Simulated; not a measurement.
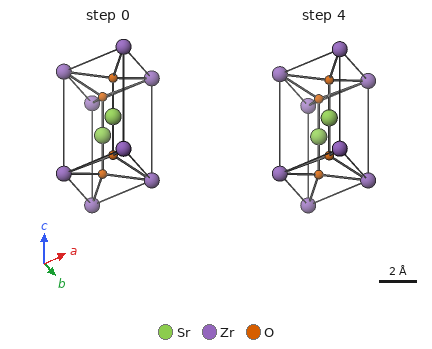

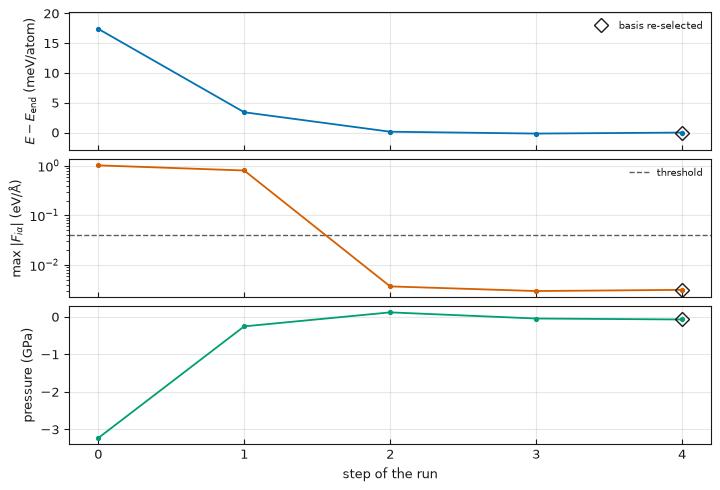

First and last geometry of a relaxation of crystalline Sr2ZrO4 (a generated structure, set up in P6/mmm) (coarse preliminary run), with the history of the run. A ball-and-stick model of the cell of the calculation, seen from a free direction.

Theory: DFT PBE, scalar-relativistic, plane waves, PAW. (plane-wave cutoff 420 eV; k-point mesh 6 × 6 × 4; occupations gaussian; smearing width 0.1 eV; no spin polarisation; cell and atoms relaxed; force threshold 0.04 eV/Å; at most 70 steps)

Read the history and describe the run.

Answer. It converged. After 3 accepted moves (4 points after the start) the energy has fallen by 17.4 meV per atom. Largest force component: 1 eV/Å at the start, 0.0032 eV/Å at the end. Pressure: −3.23 GPa at the start and −0.07 GPa at the end. The SCF was repeated once at an unchanged geometry on a basis and grid sized afresh for the cell, which shifted the energy by 0.2 meV per atom at most. The largest moves relative to the cell, 0.010 Å, are those of O atoms. Zr and Sr stay in place. The volume changes by −1.7 %, with a = b 4.941 → 4.961 Å (+0.4 %), c 6.048 → 5.899 Å (−2.5 %). Near-neighbour distances that change, for instance: O–O 1.472 → 1.415 Å, O–Sr 2.288 → 2.242 Å, Sr–Sr 2.852 → 2.864 Å, O–Zr 2.946 → 2.950 Å. The space group stays P6/mmm (No. 191).

```csv
step,"E − E(0), meV/atom","largest force component, eV/Å","pressure, GPa","volume, Å³/atom",note
0,0.00,1.0221,-3.23,18.264,
1,-14.01,0.8057,-0.25,17.706,
2,-17.28,0.0037,0.12,18.012,
3,-17.59,0.0030,-0.04,17.961,
4,-17.42,0.0032,-0.07,17.961,"same geometry, new basis"
```

Timing: a run of the PBE cell relaxation behind this (7 atoms in its input) took 34 s on one thread of Arm Neoverse V1, with a peak memory of 0.42 GiB. Command: `dft run input.yaml --threads 1 --pin off --max-ram 2560MiB --backend cpu --events-out ev --progress --plain --runs-dir out`. The host was shared with other jobs. The program was a development build.
